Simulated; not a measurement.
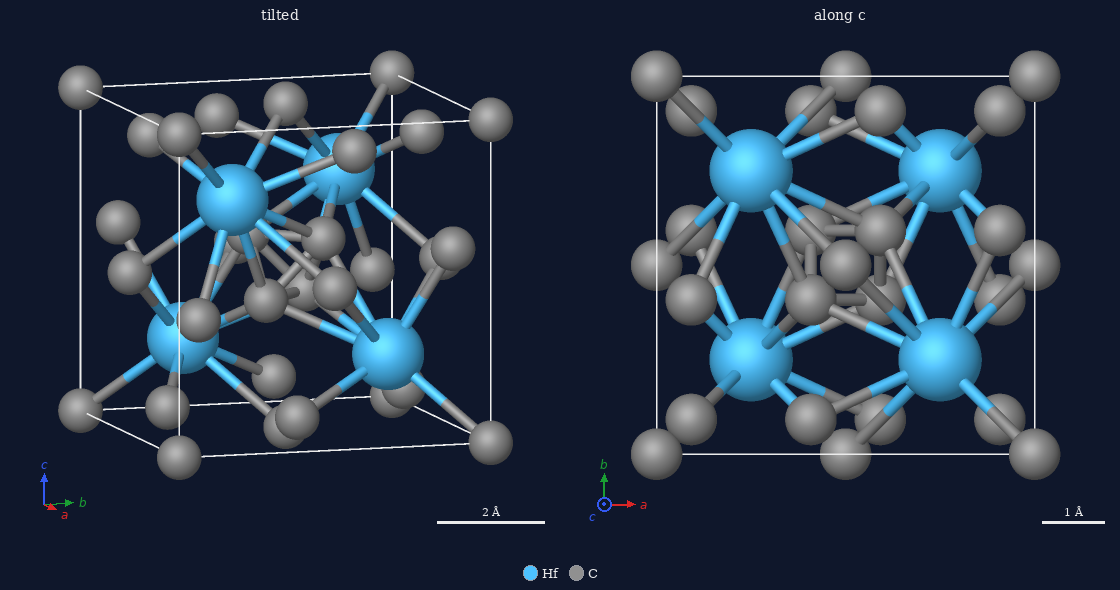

Ball-and-stick drawing of the structure, looking slightly off an axis and along the c axis. Thin lines show the conventional unit cell, with boundary atoms drawn in all their periodic places. Cell: a = 6.11 Å, b = 6.11 Å, c = 6.11 Å, α = 90.00°, β = 90.00°, γ = 90.00°.

Origin of the cell: a random cell made by a generator, so it need not be a real form of the compound. Earlier steps of the study may have refined or changed the cell and positions. It was run through an electronic-structure code as a DFT input.

Notes on the structure:

It has the composition HfC5. The symmetry is that of F-43m (No. 216), on a face-centred cubic lattice. Content of the cell: 4 Hf, 20 C (Z = 4). Hf is coordinated by 16 C at about 2.5 to 2.6 Å. C takes two kinds of site: 4a with four Hf in a tetrahedral arrangement at about 2.6 Å; 16e with three Hf and three C (about 2.5 Å to Hf, 1.6 Å to C). The bonds build a three-dimensional framework.

Method used: DFT PBE, scalar-relativistic, plane waves, PAW. It ran with plane waves up to 420 eV, k-points about 0.18 Å⁻¹ apart, Gaussian smearing of 0.1 eV, no spin polarisation.

How large a gap does the method give, if there is one?

No gap: in this calculation bands cross the Fermi level.

Give the Bader charge of each element.

Hf +2.17 e; C -0.47 to -0.42 e.

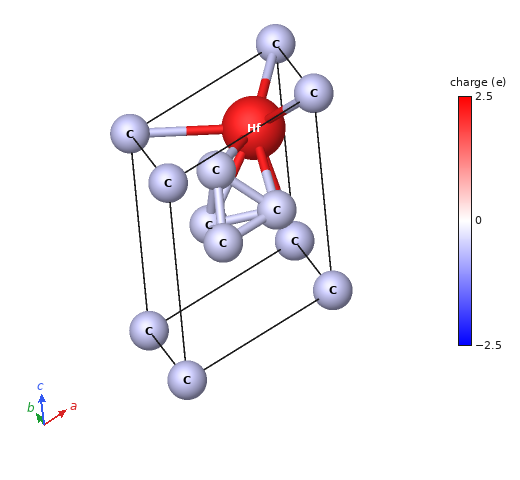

The atoms coloured by those charges. The run's cell of 6 atoms is drawn, so axes and origin can differ from the first picture.

Does the calculation find this structure at rest?

Yes. All forces vanish to within 0.01 eV/Å. The pressure is 0.0 GPa, close to zero.

Time and hardware: the PBE single point behind this (6 atoms in its input) took 79 s of wall time on one thread of AMD EPYC 7R43 (Zen 3), with a peak memory of 0.44 GiB. The command was `dft run input.yaml --threads 1 --pin off --max-ram 2560MiB --backend cpu --events-out ev --progress --plain --runs-dir out`. The host was shared, so the time is rough. The program was a development build.
